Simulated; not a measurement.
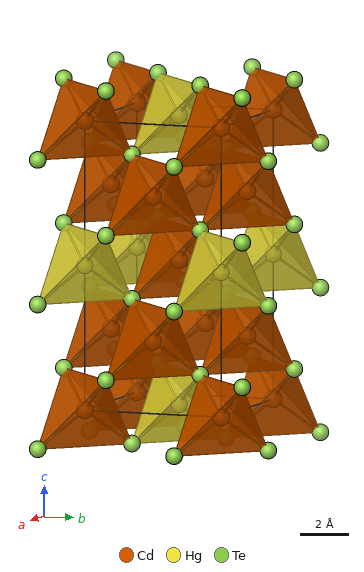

Starting structure of crystalline Cd3HgTe4 (a generated structure, set up in I-42m) (coarse preliminary run). A polyhedral model of the conventional cell (2 times the calculation's cell), seen slightly off an axis. Lengths and directions refer to the drawn axes.

Method: DFT PBE, scalar-relativistic, plane waves, PAW.

The input:
```yaml
crystal:
  lattice:
    - [-3.09554213, 3.09554213, 6.19108426]
    - [3.09554213, -3.09554213, 6.19108426]
    - [3.09554213, 3.09554213, -6.19108426]
  atoms:
    - { symbol: Cd, position: [0.75, 0.25, 0.5] }
    - { symbol: Cd, position: [0.25, 0.75, 0.5] }
    - { symbol: Cd, position: [0.0, 0.0, 0.0] }
    - { symbol: Hg, position: [0.5, 0.5, 0.0] }
    - { symbol: Te, position: [0.125, 0.625, 0.0] }
    - { symbol: Te, position: [0.875, 0.875, 0.5] }
    - { symbol: Te, position: [0.625, 0.125, 0.0] }
    - { symbol: Te, position: [0.375, 0.375, 0.5] }
basis:
  ecutwfc: 420
kpoints:
  mp_grid: { grid: [4, 4, 4] }
hamiltonian:
  xc: pbe
scf:
  occupations: { method: gaussian, width: 0.1 }
  lower_state_search: "off"
output:
  forces: true
  stress: true
  eigenvalues: true
relax:
  adjacent_minimum: "off"
  f_tol: 0.04
  max_steps: 70
  cell: { stress_tol: 0.4 }
```

Command:
```bash
dft run input.yaml --threads 1 --pin off --max-ram 2560MiB --backend cpu --events-out ev --progress --plain --runs-dir out
```

> Predict the outcome.

Over 3 accepted moves (4 points after the start) the energy falls by 201 meV per atom. Largest force component: 0.098 eV/Å at the start, 0.0013 eV/Å at the end. The pressure goes from 11.69 to 0.09 GPa. At 1 point the geometry stayed and the basis and grid were re-selected for the new cell (energy shift of 1.3 meV per atom at most each time). The largest moves relative to the cell, 0.010 Å, are those of Te5, Te6, Te7 and Te8. Te7 goes along [−2 2 −1]. Cd and Hg stay in place. The drawn cell changes as follows: a = b 6.191 → 6.621 Å (+6.9 %), c 12.382 → 13.243 Å (+6.9 %); the volume changes by +22.3 %. Among the contacts that change: Hg4–Te5 2.681 → 2.877 Å, Cd1–Te5 2.681 → 2.863 Å. The space group stays I-42m (No. 121).

History of the run:

```tsv
step	E − E(0), meV/atom	largest force component, eV/Å	pressure, GPa	volume, Å³/atom	note
0	0.00	0.0983	11.69	29.663	
1	-182.95	0.0329	2.59	34.136	
2	-198.10	0.0060	0.70	35.670	
3	-199.42	0.0014	0.07	36.279	
4	-200.69	0.0013	0.09	36.279	same geometry, new basis
```

Final geometry:

```
CELL_PARAMETERS angstrom
-3.31030 3.31030 6.62132
3.31030 -3.31030 6.62132
3.31030 3.31030 -6.62132
ATOMIC_POSITIONS crystal
Cd 0.75000 0.25000 0.50000
Cd 0.25000 0.75000 0.50000
Cd 0.00000 0.00000 0.00000
Hg 0.50000 0.50000 0.00000
Te 0.12370 0.62540 0.00000
Te 0.87630 0.87630 0.50170
Te 0.62540 0.12370 0.00000
Te 0.37460 0.37460 0.49830
```

After the run, drawn alike:

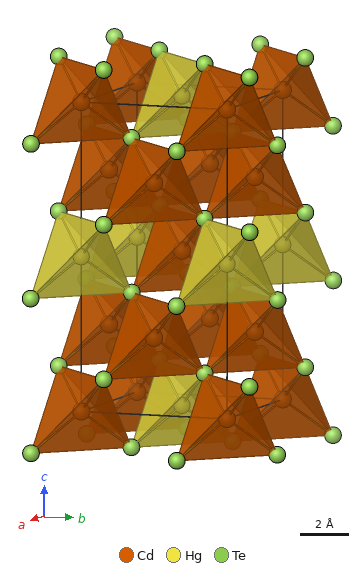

Run time: the PBE cell relaxation behind this (8 atoms in its input) took 3.5 min of wall time on one thread of Intel Xeon at 2.5 GHz (Skylake/Cascade Lake), with a peak memory of 0.74 GiB. The host was shared with other jobs. The program was a development build.
